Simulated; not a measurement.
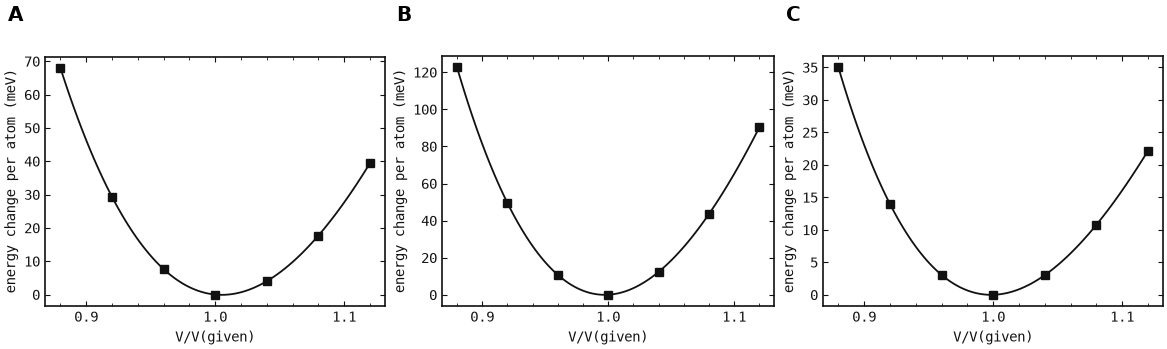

Each panel shows the energy change per atom against V/V(given) for one of these solids: Ge, Fm-3m (No. 225), 20.1 Å³/atom; Tl, Pm-3m (No. 221), 37.1 Å³/atom; V, P6_3/mmc (No. 194), 14.2 Å³/atom.

Computed with an electronic-structure code: plane-wave DFT, scalar-relativistic PAW made under PBE with cores redone for the functional, no dispersion; the given relaxed cell is scaled uniformly, energy at zero smearing counts from the unscaled cell, pressure at the given Fermi-Dirac smearing is positive in compression. Level: RPBE, no spin polarisation.

Question: Match the panels to the solids.

Answer: A is Ge (energy change per atom from 0.00 meV to 68.03 meV, V0 20.18 Å³/atom, B0 56.9 GPa); B is V (energy change per atom from 0 meV to 123 meV, V0 14.17 Å³/atom, B0 163 GPa); C is Tl (energy change per atom from 0.00 meV to 35.01 meV, V0 37.08 Å³/atom, B0 16.5 GPa).

Timing: 21 timed runs behind this (RPBE equation of state) needed 0.65 to 2.3 s of wall time each (median 1 s), on 2 threads of Arm Neoverse V1 (where recorded). Some hosts were shared, and the program was a development build.
